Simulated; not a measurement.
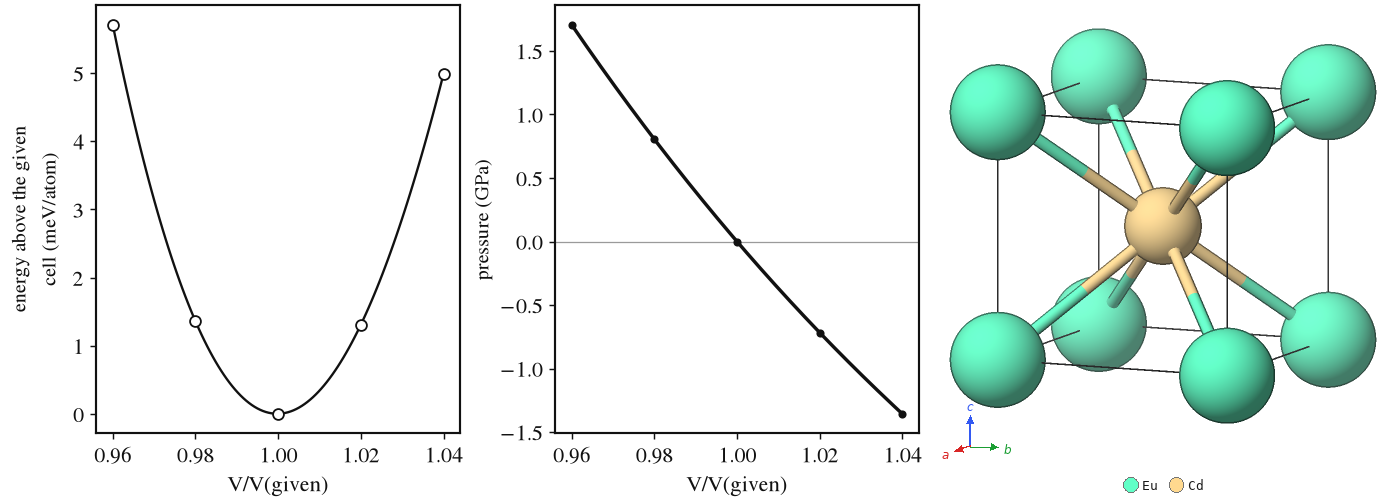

The picture above shows the energy above the given cell and pressure against V/V(given) for EuCd, space group Pm-3m (No. 221) (cell built by us, not taken from a database). The conventional cell is drawn beside the plot.

Starting cell:
```yaml
crystal:
  lattice:
    - [3.83322, 0.00000, 0.00000]
    - [0.00000, 3.83322, 0.00000]
    - [0.00000, 0.00000, 3.83322]
  atoms:
    - { symbol: Eu, position: [0.00000, 0.00000, 0.00000] }
    - { symbol: Cd, position: [0.50000, 0.50000, 0.50000] }
```

Method: plane-wave density functional theory, PAW datasets, Gaussian smearing 0.05 eV: equation of state, the given cell scaled in volume with shape and atoms relaxed at each volume (as far as symmetry leaves them free); third-order Birch-Murnaghan fit. Level: PBEsol, collinear spin. The state reached is ferromagnetic.

PAW set soft_2; wave cutoff 420 eV; k mesh 8×8×8.

V(given) is 28.16 Å³/atom.

> What equilibrium volume and bulk modulus follow from the curve?

A third-order Birch–Murnaghan fit gives V0 = 28.16 Å³/atom, B0 = 37.9 GPa and B′ = 4.8.

> Read off the course of the pressure.

It falls from 1.706 GPa at V/V(given) 0.96 to −1.357 GPa at 1.04, and changes sign near 1.00.

Keep in mind: not tested for a lower state.

Cost: 5 of the runs behind this (inputs of 2 atoms) needed 6.2 to 13 s of wall time each (median 6.5 s), on 4 threads (processor not recorded). Launch command: `dft run input.yaml --threads 4 --pin off --max-ram 4096MiB --backend cpu --events-out ev --progress --plain --runs-dir out`. The program was a development build.
